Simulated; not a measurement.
System: Cd, space group Fd-3m (No. 227).

The given structure:
```
CELL_PARAMETERS angstrom
0.00000 3.34022 3.34022
3.34022 0.00000 3.34022
3.34022 3.34022 0.00000
ATOMIC_POSITIONS crystal
Cd 0.12500 0.12500 0.12500
Cd 0.87500 0.87500 0.87500
```

Input of one of the runs behind the figure:
```
crystal:
  lattice:
    - [0.0, 3.2950740282, 3.2950740282]
    - [3.2950740282, 0.0, 3.2950740282]
    - [3.2950740282, 3.2950740282, 0.0]
  atoms:
    - { symbol: Cd, position: [0.125, 0.125, 0.125] }
    - { symbol: Cd, position: [0.875, 0.875, 0.875] }
hamiltonian:
  xc: pbe
  pseudopotentials:
    kind: paw
    paw:
      Cd: "pseudopotentials/Cd.paw"
basis:
  ecutwfc: 420
  fft_grid_basis: typed
kpoints:
  mp_grid: { grid: [13, 13, 13], shift: [0, 0, 0] }
magnetization:
  spin_polarized: false
scf:
  occupations: { method: fermi_dirac, width: 0.1 }
output:
  stress: true
```

Computed with an electronic-structure code: plane-wave DFT, scalar-relativistic PAW made under PBE with cores redone for the functional, no dispersion; the given relaxed cell is scaled uniformly, energy at zero smearing counts from the unscaled cell, pressure at the given Fermi-Dirac smearing is positive in compression. Level: PBE, no spin polarisation.

wave cutoff 420 eV; smearing width 0.1 eV; k mesh 13×13×13.

V(given) is 37.27 Å³/atom.

What does the calculation give for the energy change per atom against V/V(given)? The V/V(given) takes the values 0.88, 0.92, 0.96, 1.00, 1.04, 1.08, 1.12.

A third-order Birch–Murnaghan fit gives V0 = 37.45 Å³/atom, B0 = 14.5 GPa and B′ = 6.2. The energy change per atom is 35.93 meV at V/V(given) 0.88 and 17.08 meV at 1.12; the lowest computed point is at V/V(given) 1.00 (0.00 meV).

| V/V(given) | energy change per atom (meV) |
| --- | --- |
| 0.88 | 35.93 |
| 0.92 | 15.00 |
| 0.96 | 3.77 |
| 1.00 | 0.00 |
| 1.04 | 1.93 |
| 1.08 | 8.04 |
| 1.12 | 17.08 |

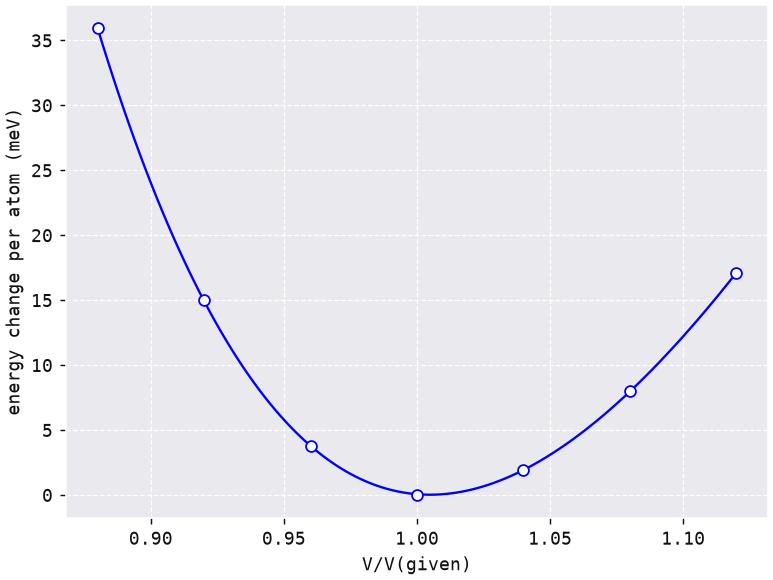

Run times: 7 timed runs behind this (PBE equation of state; inputs of 2 atoms) needed 8.4 to 11 s of wall time each (median 9.7 s), on one thread (processor not recorded). The program was a development build.
